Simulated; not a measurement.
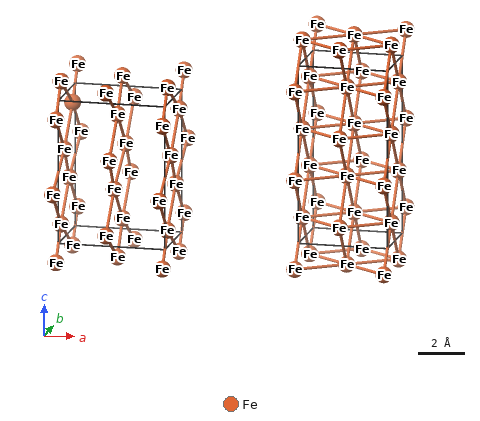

Two geometries of solid Fe (built on the iodine_64 type) (coarse preliminary run), drawn at one scale. One is the start of a relaxation, the other its converged end. A ball-and-stick model of the conventional cell (2 times the calculation's cell), seen from a free direction. Lengths and directions refer to the drawn axes.

All numbers below come from DFT PBE, scalar-relativistic, plane waves, PAW. (plane-wave cutoff 420 eV; k-point mesh 6 × 6 × 4; occupations gaussian; smearing width 0.1 eV; collinear spin; cell and atoms relaxed; force threshold 0.04 eV/Å; at most 70 steps)

Q: Which of the two is the end point?

A: The right one is the relaxed one. Case: iodine type (Cmce, No. 64). The energy falls by 1316 meV per atom in 9 accepted moves (12 points after the start). The largest force component goes from 4.7 to 0.00019 eV/Å. The pressure goes from 16.76 to 0.04 GPa. The line search rejected the trial step at point 5 of the run, counted from 0. At 2 points the geometry stayed and the basis and grid were re-selected for the new cell (energy shift of 29.1 meV per atom at most each time). The largest moves relative to the cell, 0.29 Å, are those of Fe atoms. The volume changes by −7.6 %, with a 4.799 → 4.015 Å (−16.3 %), b 3.172 → 2.818 Å (−11.2 %), c 6.470 → 8.042 Å (+24.3 %). Among the contacts that change: Fe–Fe 1.788 → 2.455 Å, Fe–Fe 2.876 → 2.452 Å, Fe–Fe 2.687 → 2.455 Å, Fe–Fe 2.340 → 2.455 Å. Among the angles between lasting bonds that change: Fe–Fe–Fe 81.6° → 110.0°, Fe–Fe–Fe 87.9° → 70.0°, Fe–Fe–Fe 85.3° → 70.0°. The space group (tolerance 0.01 Å) goes from Cmce (No. 64) to I4/mmm (No. 139). The run took roughly 2.7 core-minutes on a shared host.
